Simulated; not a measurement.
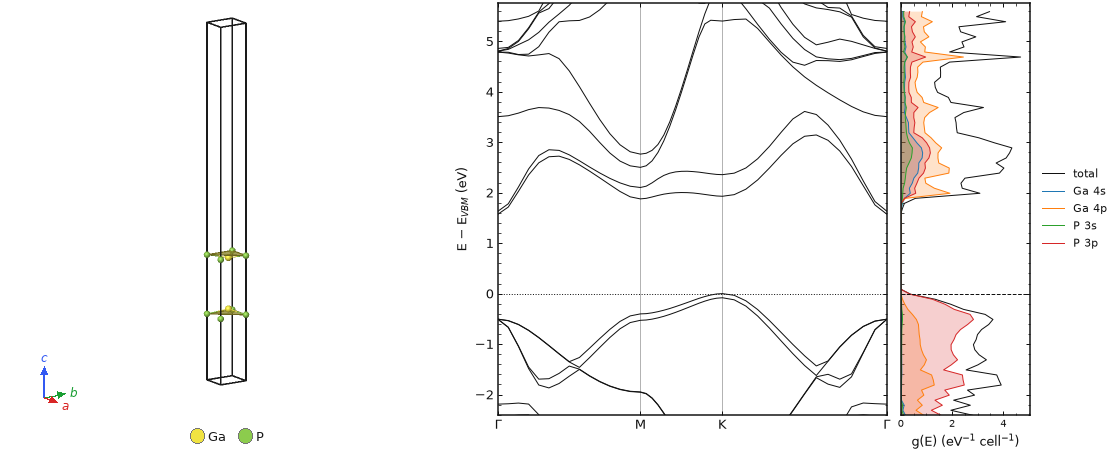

Band structure and density of states, beside the structure. Energies are counted from the top of the valence band. The partial curves are projected on Löwdin-orthogonalised atomic shells.

This input was run:

```
crystal:
  lattice:
    - [3.8967407939, 3.141e-07, 0.0]
    - [-1.948370669, 3.3746763624, 0.0]
    - [0.0, 0.0, 35.5494646826]
  atoms:
    - { symbol: Ga, position: [0.3333333333, 0.6666666667, 0.1954031596] }
    - { symbol: Ga, position: [0.3333333333, 0.6666666667, 0.3390633976] }
    - { symbol: P, position: [0.0, 0.0, 0.1845292303] }
    - { symbol: P, position: [0.0, 0.0, 0.3499373269] }
  periodic: [true, true, false]
basis:
  ecutwfc: 420
kpoints:
  mp_grid: { grid: [12, 12, 1] }
  band_path:
    path:
      - [0.0, 0.0, 0.0]
      - [0.5, 0.0, 0.0]
      - [0.33333333, 0.33333333, 0.0]
      - [0.0, 0.0, 0.0]
    npoints: 14
hamiltonian:
  xc: pbe
scf:
  occupations: { method: gaussian, width: 0.02 }
  n_extra_bands: 10
output:
  forces: true
  stress: true
  eigenvalues: true
  populations: true
  dos: { projected: true, de: 0.02, nscf_kmesh: { grid: [18, 18, 1] } }
  bader: true
  write_density: true
  write_potential: true
  elf: true
  volumetric_format: npy
```

Command:
```bash
dft run input.yaml --threads 1 --pin off --max-ram 2048MiB --backend cpu --events-out ev --progress --plain --runs-dir out
```

Q: What does the band structure say about the gap?

A: The material is gapped. The gap along this path is 1.58 eV and indirect, from the valence-band top at K to the conduction-band bottom at Γ; the smallest direct gap is 1.93 eV, at K.

Q: What are the direct gaps at M, K and Γ?

A: The direct gaps are 2.28 eV at M, 1.93 eV at K and 2.08 eV at Γ.

The structure is an invented one, so it need not be a known or stable phase.

The PBE single point behind this (4 atoms in its input) took 2.4 min of wall time on one thread of Arm Neoverse V2, with a peak memory of 0.7 GiB. The host was shared, so the time is rough. The program was a development build.
